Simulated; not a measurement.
A series of calculations on H11NO4

**1. Relaxation**

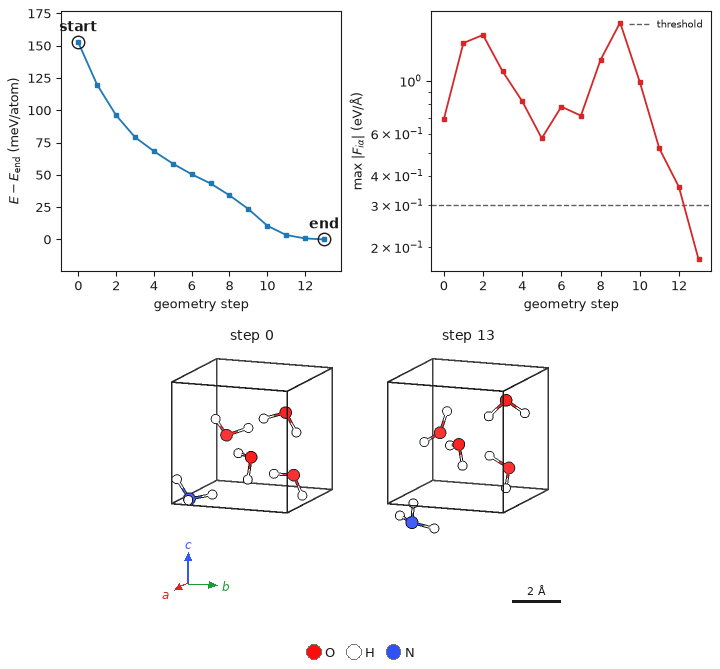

First and last geometry of a relaxation of an amorphous cell of composition H11NO4, with the history of the run. The picture is a ball-and-stick view of the cell of the calculation, seen slightly off an axis.

The cell holds 4 H2O + 1 NH3. The run prepares the start of a later molecular dynamics calculation, from a guessed geometry.

Level of theory: DFT PBE-D3(BJ), scalar-relativistic, plane waves, PAW.

Input file:
```yaml
crystal:
  lattice:
    - [5.23054, 0.0, 0.0]
    - [0.0, 5.23054, 0.0]
    - [0.0, 0.0, 5.23054]
  atoms:
    - { symbol: O, position: [0.1112948, 0.7091157, 0.1173001] }
    - { symbol: H, position: [0.0717064, 0.7680735, -0.053716] }
    - { symbol: H, position: [0.0827122, 0.5263303, 0.1094077] }
    - { symbol: O, position: [0.688584, 0.5662383, 0.3649367] }
    - { symbol: H, position: [0.5822706, 0.4146308, 0.3664907] }
    - { symbol: H, position: [0.7638771, 0.5664216, 0.1957603] }
    - { symbol: O, position: [0.3520339, 0.733664, 0.6801652] }
    - { symbol: H, position: [0.3853619, 0.8387278, 0.531368] }
    - { symbol: H, position: [0.4063454, 0.5643342, 0.6285178] }
    - { symbol: O, position: [0.145962, 0.1416224, 0.4101272] }
    - { symbol: H, position: [0.0756987, 0.3028989, 0.4679435] }
    - { symbol: H, position: [0.0634103, 0.0156153, 0.5178174] }
    - { symbol: "N", position: [0.7378114, 0.0510352, -0.0068793] }
    - { symbol: H, position: [0.6963711, -0.0718458, 0.1379397] }
    - { symbol: H, position: [0.9197792, 0.112206, 0.0237059] }
    - { symbol: H, position: [0.6230943, 0.2059341, 0.0183384] }
basis:
  ecutwfc: 420.0
kpoints:
  mp_grid: { grid: [1, 1, 1] }
hamiltonian:
  xc: pbe
  dispersion: d3bj
scf:
  occupations: { method: fermi_dirac, width: 0.05 }
  lower_state_search: "off"
relax:
  f_tol: 0.3
  max_steps: 15
  adjacent_minimum: "off"
output:
  write_density: true
  write_potential: true
  elf: true
  volumetric_format: npy
```

Command:
```bash
dft run input.yaml --threads 1 --pin off --max-ram 3072MiB --backend cpu --events-out ev --progress --plain --runs-dir out
```

What do the curves and the structures tell?

It converged. H14 moves most: 1.56 Å roughly along [0 1 −3]. Largest moves by element: H 1.56 Å, N 1.18 Å, O 0.95 Å. The cell stays as it was. Some distances before and after: O10–H11 0.969 → 1.052 Å, O1–H2 0.969 → 1.000 Å, O10–H12 0.969 → 0.987 Å, O1–H3 0.969 → 0.978 Å. Bond angles that change, for instance: H5–O4–H6 104.0° → 110.7°, H8–O7–H9 104.0° → 101.5°. The energy falls by 153 meV per atom in 13 geometry steps. Largest force component: 0.69 eV/Å at the start, 0.18 eV/Å at the end. Cost: 8.8 s on 1 thread of AMD EPYC 9R14 (Zen 4) (shared host), peak memory 0.37 GiB.

Limits of the set-up: the periodic images lie only 5.2 Å apart, so the values are limited by the cell's size.

**2. Dynamics**

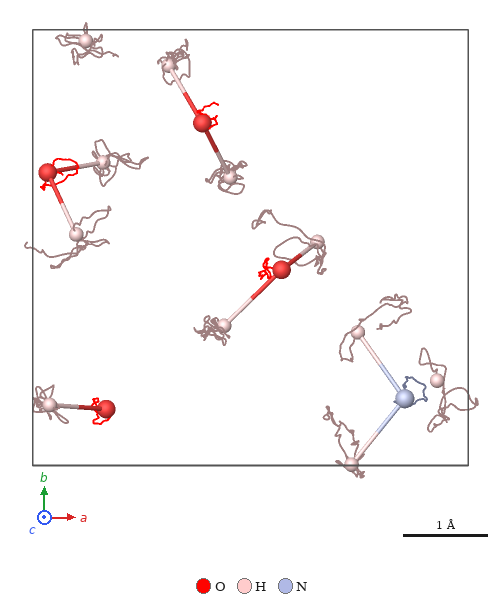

A Born-Oppenheimer molecular dynamics run of a periodic cell with 4 H2O + 1 NH3 at 1.034 g/cm³, 225 fs long. Lines trace each atom's path, in the colour of its element; spheres stand at the starting positions. Seen along the c axis in the simulation cell.

All numbers below come from DFT PBE-D3(BJ), scalar-relativistic, plane waves, PAW. Set-up: plane-wave cutoff 420 eV; k-point mesh 1 × 1 × 1; Fermi-Dirac smearing 0.05 eV; Langevin thermostat (NVT); set temperature 350 K; time step 0.75 fs; friction 0.02 per fs.

The input:
```yaml
crystal:
  lattice:
    - [5.23054, 0.0, 0.0]
    - [0.0, 5.23054, 0.0]
    - [0.0, 0.0, 5.23054]
  atoms:
    - { symbol: O, position: [0.03439822, 0.67263076, 0.1594616] }
    - { symbol: H, position: [0.16149551, 0.6955542, 0.0185514] }
    - { symbol: H, position: [0.09995012, 0.53043136, 0.26155577] }
    - { symbol: O, position: [0.57136397, 0.4491203, 0.43935764] }
    - { symbol: H, position: [0.43936161, 0.32070105, 0.39641656] }
    - { symbol: H, position: [0.65365497, 0.51308853, 0.28508006] }
    - { symbol: O, position: [0.38941252, 0.78599689, 0.79217566] }
    - { symbol: H, position: [0.31217942, 0.91818317, 0.68119438] }
    - { symbol: H, position: [0.45348792, 0.66127343, 0.66373633] }
    - { symbol: O, position: [0.16883517, 0.12940078, 0.43350203] }
    - { symbol: H, position: [0.03882081, 0.13888019, 0.58659085] }
    - { symbol: H, position: [0.12180368, -0.02544075, 0.33652253] }
    - { symbol: "N", position: [0.85431183, 0.15314913, -0.17124645] }
    - { symbol: H, position: [0.73198271, 0.00181064, -0.14876105] }
    - { symbol: H, position: [0.92865012, 0.19473389, 0.00411757] }
    - { symbol: H, position: [0.74660471, 0.30548874, -0.22903156] }
basis:
  ecutwfc: 420.0
kpoints:
  mp_grid: { grid: [1, 1, 1] }
hamiltonian:
  xc: pbe
  dispersion: d3bj
scf:
  occupations: { method: fermi_dirac, width: 0.05 }
  lower_state_search: "off"
md:
  timestep: 0.75
  n_steps: 300
  ensemble: nvt_langevin
  temperature: 350.0
  initial_velocities: maxwell_boltzmann
  seed: 125375
  friction: 0.02
```

Command:
```bash
dft run input.yaml --threads 1 --pin off --max-ram 3072MiB --backend cpu --events-out ev --progress --plain --runs-dir out
```

How do the atoms move?

In the second half of the run the atoms are, in the root-mean-square, this far from where they began (common drift taken out): H 0.40 Å, N 0.24 Å, O 0.22 Å. The heavy atoms stay within a fraction of a molecule's size of their starting places; so short a run doesn't tell a liquid from a solid.

Limits of the set-up: the periodic images lie only 5.2 Å apart, so the values are limited by the cell's size.

**3. Dynamics**

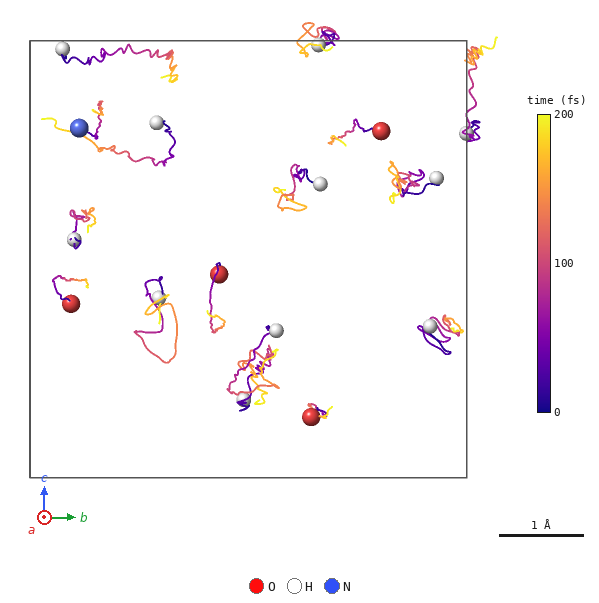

First-principles dynamics of a periodic cell with 4 H2O + 1 NH3 at 1.034 g/cm³, 200 fs long. It starts from the last geometry of an earlier run, with fresh velocities. Lines trace each atom's path, coloured by time; spheres stand at the starting positions. Seen along the a axis in the simulation cell.

Level of theory: DFT PBE-D3(BJ), scalar-relativistic, plane waves, PAW. Run with plane-wave cutoff 420 eV; k-point mesh 1 × 1 × 1; Fermi-Dirac smearing 0.05 eV; Nosé-Hoover thermostat (NVT); set temperature 350 K; time step 0.5 fs; thermostat time 100.0 fs.

> What do the traces tell about the motion?

In the second half of the run the atoms are, in the root-mean-square, this far from where they began (common drift taken out): H 0.78 Å, O 0.49 Å, N 0.36 Å. The heavy atoms stay within a fraction of a molecule's size of their starting places, while the hydrogen atoms travel further, as molecules turn; so short a run doesn't tell a liquid from a solid.

Limits of the set-up: the periodic images lie only 5.2 Å apart, so the values are limited by the cell's size.

